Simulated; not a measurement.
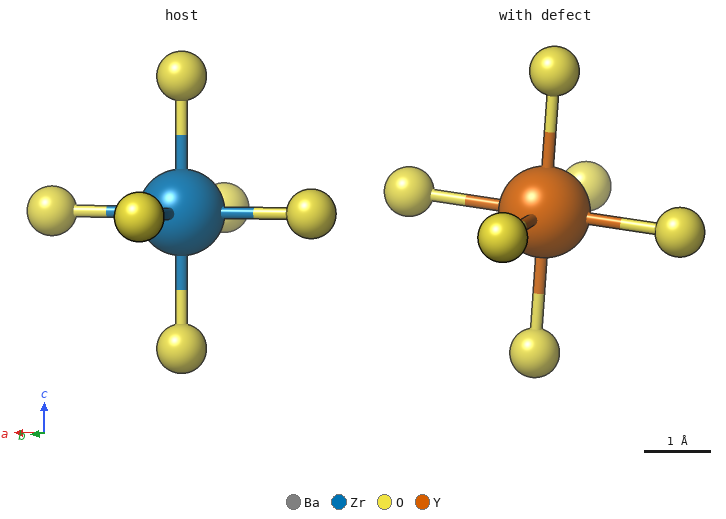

Left: perfect BaZrO3. Right: the same region with one point defect, after relaxing the atoms in a supercell of 40 sites. A ball-and-stick model of the atoms within 3.3 Å of one point, seen from a free direction.

Level of theory: DFT, PBEsol, PAW, plane waves. Set-up: plane-wave cutoff 420 eV; k-point mesh 1 × 1 × 1; mesh shifted by (0.25, 0.25, 0.25); collinear spin. Fermi-Dirac smearing of 0.01 eV. The axes drawn are those of the host's conventional cell.

Question: What kind of defect was made?

Answer: A zirconium atom is replaced by yttrium.

The charge state of the cell is 0.

Question: What does the relaxation do around it?

Answer: In the host the Zr atom has 6 O at 2.09 Å; the Y atom ends with 6 O at 2.19 to 2.20 Å. Of the host's atoms, an oxygen atom moves furthest from its site, by 0.38 Å. The cell's net moment is 1.00 μB.

Limits of the set-up: the periodic images lie only 8.4 Å apart, so the values are limited by the cell's size.

Timing: the PBEsol relaxation behind this (40 atoms in its input) needed 1.9 min (wall time) on 7 threads of Arm Neoverse V2. The command was `dft run in.yaml --threads 7 --pin off --max-ram 13300MiB --runs-dir r --events-out ev --progress --plain`. The machine was shared with other jobs. The program was a development build.
